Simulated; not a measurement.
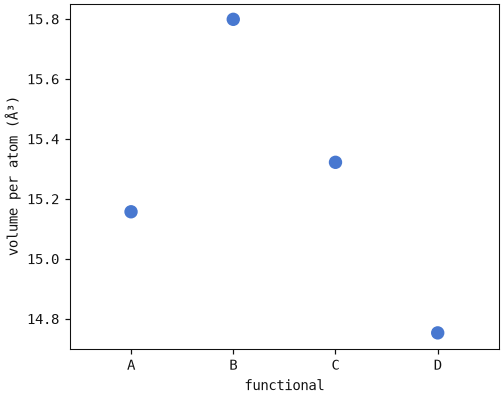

The picture above shows the volume per atom by functional for Bi₂O₃. The labels are replaced by letters. In alphabetical order the cases are: LDA; PBE; PBEsol; r2SCAN.

Computed with an electronic-structure code: relaxed lattice of one prototype by several density functionals, zero stress, symmetry kept, spin-unpolarised plane waves. All runs: no spin-orbit coupling.

prototype A-type La2O3; atoms in cell 5; periodic directions 3.

Q: Which letter stands for which functional?

A: A: PBEsol (15.2 Å³); B: PBE (15.8 Å³); C: r2SCAN (15.3 Å³); D: LDA (14.8 Å³).

Run times: 4 timed runs behind this (inputs of 5 atoms) took 20 to 37 s of wall time each, on 2 threads of AMD EPYC 7R13 (Zen 3). The hosts were shared, and the program was a development build.
